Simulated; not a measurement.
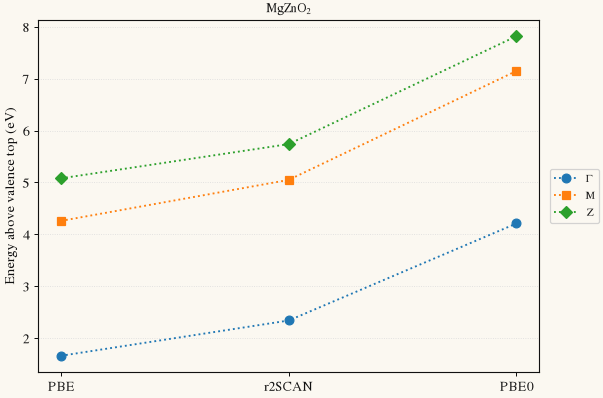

Lowest conduction level at each named k point, counted from the valence-band top at R, by several methods on one cell of MgZnO2 (ordered alloy on rocksalt lattice), space group P4/mmm (No. 123), 4 atoms in the cell, relaxed with r2SCAN; a = 2.999 Å, c = 4.234 Å (tetragonal axes). All runs are without spin-orbit coupling and carry no moments. The cell is at 7 GPa in PBE.

```csv
method,program,Γ (eV),M (eV),Z (eV)
PBE,unnamed code,1.66,4.26,5.08
r2SCAN,unnamed code,2.34,5.05,5.74
PBE0,unnamed code,4.21,7.15,7.82
```

Q: Estimate the HSE06 values. It was run as: HSE06, built-in PAW set, 6×6×4 k mesh, 420 eV cutoff, fixed occupations.

A: HSE06 screens off the long-range part of PBE0's exact exchange, so it lies between PBE and PBE0, here 0.71 eV under PBE0 at Γ. HSE06 gives 3.50 eV at Γ, 6.41 eV at M and 7.05 eV at Z, which is +1.84 eV from PBE at Γ.

Q: Does HSE06 shift these levels rigidly from PBE?

A: The shifts are +1.84 eV at Γ, +2.15 eV at M and +1.97 eV at Z, and at points that aren't plotted +2.04 eV (X), +1.84 eV (R) and +2.28 eV (A): over the named points that both runs hold, a spread of 0.44 eV on a mean of 2.02 eV, so one shift describes them only roughly.

Q: How do the methods rank at Γ?

A: From low to high: PBE 1.66, r2SCAN 2.34, HSE06 3.50, PBE0 4.21 eV.

Settings. PBE: built-in PAW set, 8×8×6 k mesh, 420 eV cutoff, Fermi-Dirac smearing of 0.02 eV. r2SCAN: built-in PAW set, 8×8×6 k mesh, 500 eV cutoff, fixed occupations. PBE0: built-in PAW set, 6×6×4 k mesh, 420 eV cutoff, fixed occupations.

The cell was built by a generator and needn't be a form met in nature. r2SCAN, HSE06 and PBE0: the PAW data sets were made with another functional. LDA, GGA and most meta-GGA functionals understate gaps.

Wall-clock times with 4 atoms in the input: PBE band structure, 3.3 s; r2SCAN single point, 6 s; HSE06 single point, 52 s; PBE0 single point, 55 s. They ran on 2 threads of Arm Neoverse V1. Launch command: `dft run input.yaml --threads 2 --pin off --max-ram 2211MiB --backend cpu --events-out ev --progress --plain --runs-dir out`. The times give a sense of scale, and aren't a controlled comparison. The hosts were shared with other jobs. The program was a development build.
